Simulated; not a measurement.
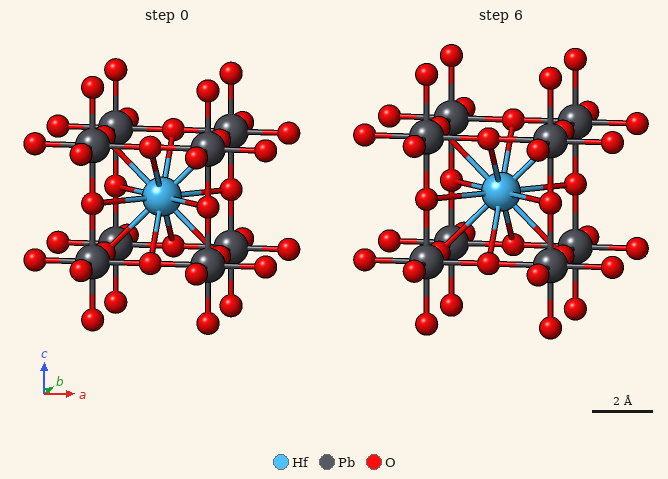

The structure of a crystal of HfPbO$_{3}$ (a generated structure, set up in Pm-3m) (coarse preliminary run) before (left) and after (right) a relaxation, at one scale.

A ball-and-stick model of the cell of the calculation, seen slightly off an axis.

Theory: DFT PBE, scalar-relativistic, plane waves, PAW. Settings: plane-wave cutoff 420 eV; k-point mesh 4 × 4 × 4; occupations gaussian; smearing width 0.1 eV; no spin polarisation; cell and atoms relaxed; force threshold 0.04 eV/Å; at most 70 steps.

**Describe what moved and what it gained.**

No atom moves by more than 0.005 Å relative to the cell. The volume changes by +23.9 %, with a = b = c 3.979 → 4.273 Å (+7.4 %). Among the contacts that change: Hf–O 2.814 → 3.022 Å, O–Pb 1.989 → 2.137 Å. The space group stays Pm-3m (No. 221). After 4 accepted moves (6 points after the start) the energy has fallen by 307 meV per atom. All forces vanish by symmetry, so only the cell relaxes. The pressure goes from 38.54 to 0.36 GPa. The SCF was repeated twice at an unchanged geometry on a basis and grid sized afresh for the cell, which shifted the energy by 25.2 meV per atom at most. Cost: 27 s on 1 thread of Intel(R) Xeon(R) Processor @ 2.70GHz, with other jobs on the host, peak memory 0.39 GiB.

Limits of the set-up: the k-point mesh is coarse for a cell with partly filled bands.
